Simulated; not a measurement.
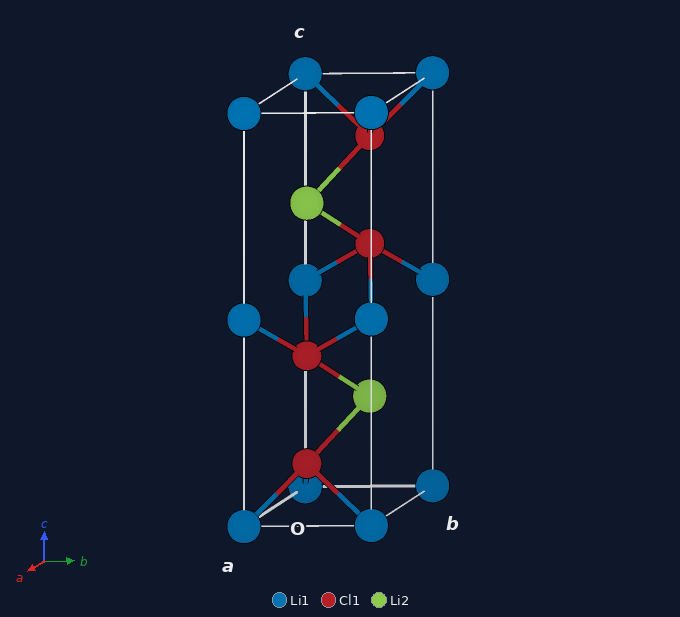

For LiCl, coordinates from a relaxation with DFT PBE, scalar-relativistic, plane waves, PAW; the starting structure was generated, so it need not be a known form of this composition: one unit cell; atoms that symmetry makes equivalent share a colour (atoms on faces, edges and corners are repeated). Geometry calculated from the standardised cell; symmetry tolerance 0.002 Å.

a = 3.604 Å, b = 3.604 Å, c = 12.507 Å, α = 90.00°, β = 90.00°, γ = 120.00°; space group No. 194, P6₃/mmc.

One atom of each site: Li1 (0, 0, 0); Cl1 (2/3, 1/3, 0.119); Li2 (1/3, 2/3, 1/4).

### Give the multiplicity, Wyckoff letter and site symmetry of each site.

| site | Wyckoff | symmetry |
| --- | --- | --- |
| Li1 | 2a | -3m. |
| Cl1 | 4f | 3m. |
| Li2 | 2c | -6m2 |

### How many free positional parameters does the structure have?

1: Li1 0, Cl1 1, Li2 0.

Time and hardware: the PBE cell relaxation behind this (8 atoms in its input) took 31 s of wall time on one thread of Intel Xeon Platinum 8375C (Ice Lake), with a peak memory of 0.45 GiB. The host was shared with other jobs. The program was a development build.
